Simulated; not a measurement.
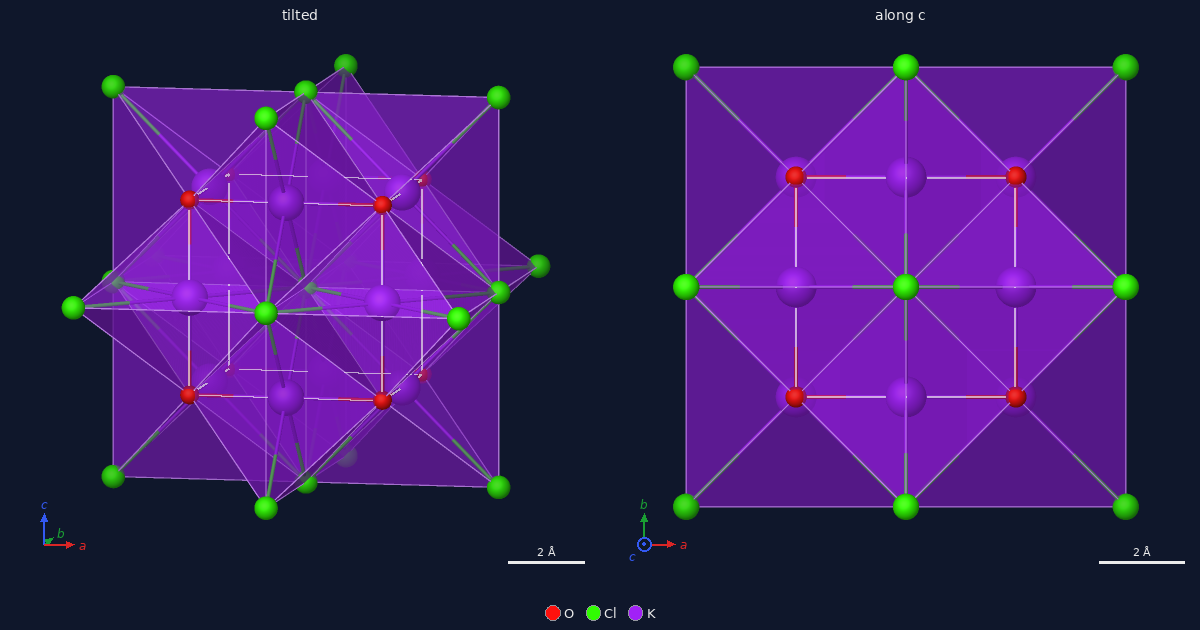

Structure drawing (polyhedral), viewed slightly off an axis and along the c axis. The wireframe shows the conventional unit cell. Some neighbours outside the box are added. Cell: a = 5.22 Å, b = 5.22 Å, c = 5.22 Å, α = 90.00°, β = 90.00°, γ = 90.00°.

The initial geometry was a generated cell, made by putting these elements into a known structure type (the compound may or may not exist in this form). Relaxation method: DFT, PAW plane waves, PBE.

Give a description of the structure.

Its composition is K$_{3}$ClO. The structure has Pm-3m (No. 221) symmetry and a primitive cubic lattice. The prototype is cubic antiperovskite. The cell comprises 1 formula unit: 3 K, 1 Cl, 1 O. Around each O lie six K in an octahedral arrangement at about 2.6 Å. About every Cl there are twelve K in a cuboctahedral arrangement at about 3.7 Å. Each K atom is coordinated by four Cl and two O in a distorted octahedral arrangement (about 3.7 Å to Cl, 2.6 Å to O). The bonds build a three-dimensional framework.

Method used: DFT, PAW plane waves, PBE. It ran with an energy cutoff of 420 eV, 5×5×5 k-mesh, Gaussian smearing of 0.04 eV, no spin polarisation.

Predict the gap.

A semiconductor at this level, with a gap of 0.99 eV on the k-mesh.

State the Bader charges by element.

K +0.79 e; Cl -0.88 e; O -1.48 e.

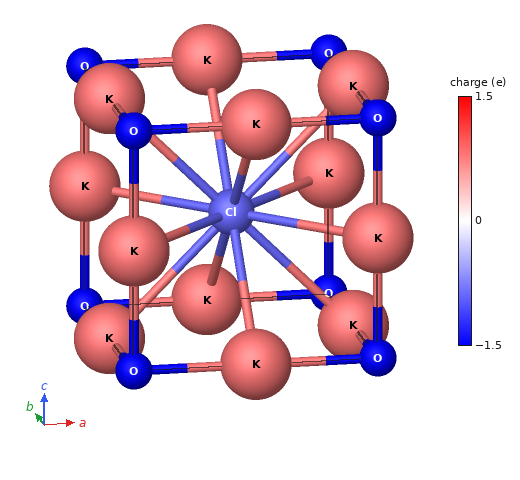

The atoms coloured by those charges. The run's cell of 5 atoms is drawn.

Is this the optimised geometry for these settings?

Yes. All forces vanish to within 0.01 eV/Å. The pressure is 0.0 GPa, close to zero.

Timing: the run behind this (5 atoms in its input) took 25 s on 2 threads of AMD EPYC 7R43 (Zen 3). Command: `dft run input.yaml --threads 2 --pin off --max-ram 3584MiB --backend cpu --events-out ev --progress --plain --runs-dir out`. The host was shared, so the time is rough. The program was a development build.
